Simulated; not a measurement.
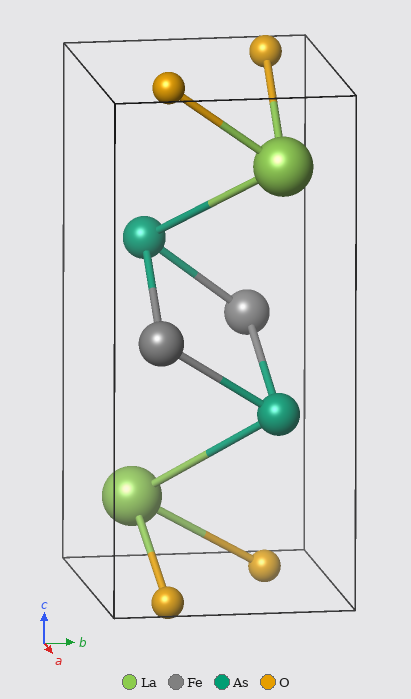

Shown here is a ball-and-stick view of the crystal, taken slightly off an axis. The edges of the simulation cell are marked.

```xyz
8
Lattice="3.9124 -0.0748 0.0175 -0.0748 4.0697 -0.0694 0.0379 -0.1502 8.7207" Properties=species:S:1:pos:R:3 pbc="T T T"
La    1.1185    0.8690    1.3031
La    3.1757    2.8098    7.3311
Fe    2.9431    0.8725    4.3602
Fe    0.8106    2.8191    4.2418
As    0.9672    1.0329    5.6273
As    2.9404    2.8642    3.0774
O     3.1204    1.0150    0.0235
O     0.8927    3.1724   -0.0447
```

All computed values are from DFT, PAW plane waves, r2SCAN+U. Settings: a cutoff energy of 500 eV, a 5×5×2 k-point grid, Fermi-Dirac smearing of 0.15 eV, U_eff = 3.77 eV on Fe d, U_eff = 6.49 eV on O p, collinear spins.

Q: What magnetic order and moments does the run give?

A: In the lowest state found: antiferromagnetic (within this cell). Site moments: 1 Fe +3.0 μB and 1 Fe −2.9 μB. The net spin moment of the whole cell is 0.0 μB.

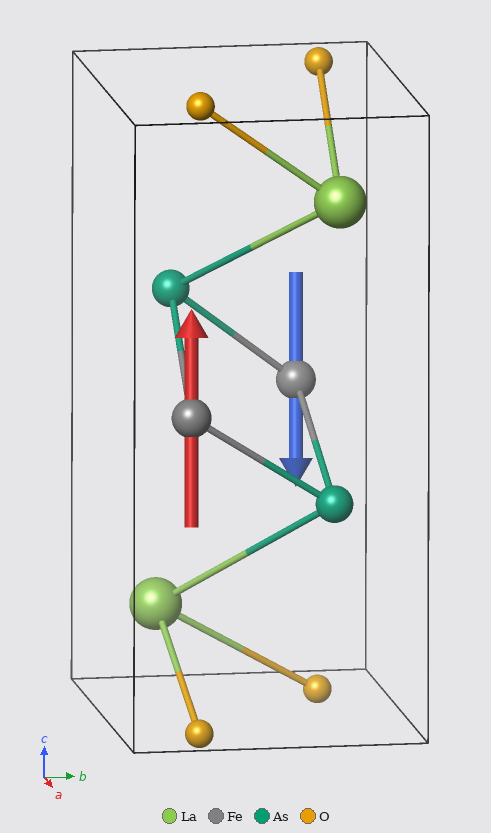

Arrows are the site magnetic moments above 0.25 μB (those induced on non-metal atoms are left out); longer means larger, and red and blue are up and down (without spin-orbit coupling the axis itself is arbitrary).

Where the cell comes from: a known structure type with the cell strained and the atoms shaken on purpose. No relaxation was applied. It went into a calculation with the program.

At this level of theory the cell isn't at rest (compressed, at 16 GPa), so its distances can differ from those at equilibrium, the more so the softer the solid, and its magnetic state may change on relaxation.

Run time: the run behind this (8 atoms in its input) took 6.4 min on one thread (processor not recorded). The program was a development build.
